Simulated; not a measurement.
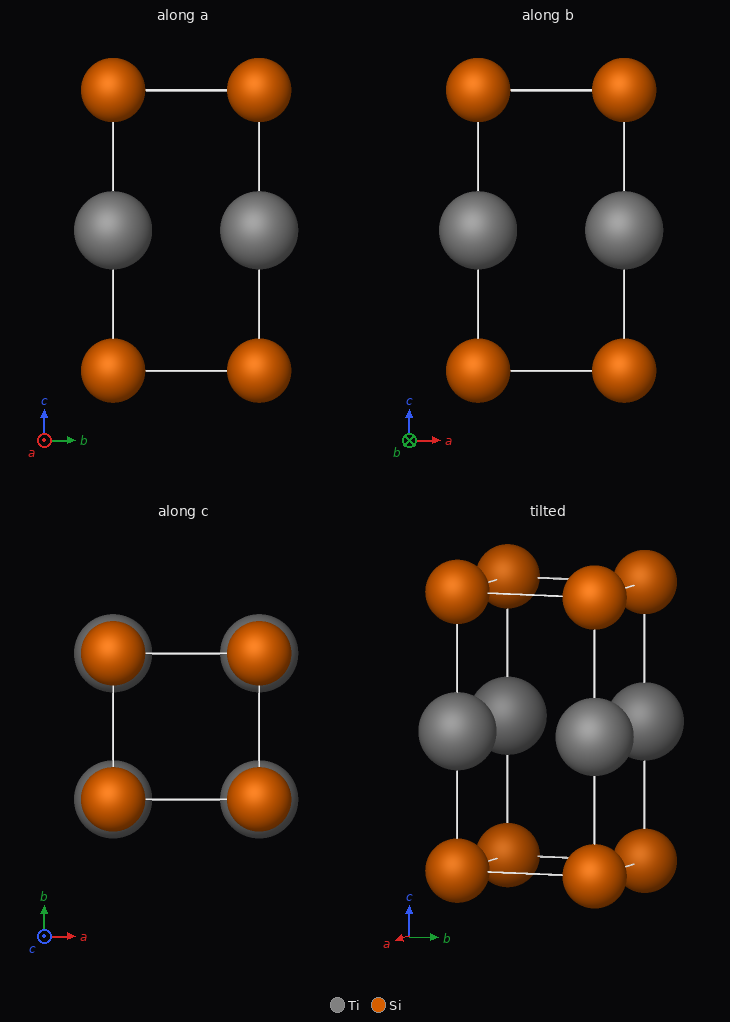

We look at a spheres-only model of the crystal along the a axis, along the b axis, along the c axis and slightly off an axis. Thin lines show the conventional unit cell, with boundary atoms drawn in all their periodic places.

Lattice parameters: a = 2.634 Å, b = 2.634 Å, c = 5.059 Å, α = 90.00°, β = 90.00°, γ = 90.00°.

Question: Express the structure as a table of Wyckoff sites.

Answer: Space group P4/mmm (No. 123).
```csv
atom,site,x,y,z
Ti,1b,0.0000,0.0000,0.5000
Si,1a,0.0000,0.0000,0.0000
```

It goes back to a random cell made by a generator, so it need not be a real form of the compound. Atoms and cell were optimised with DFT PBE, scalar-relativistic, plane waves, PAW.

The PBE cell relaxation behind this (2 atoms in its input) took 62 s of wall time on one thread of AMD EPYC (Zen 3), with a peak memory of 0.52 GiB. The host was shared, so the time is rough. The program was a development build.
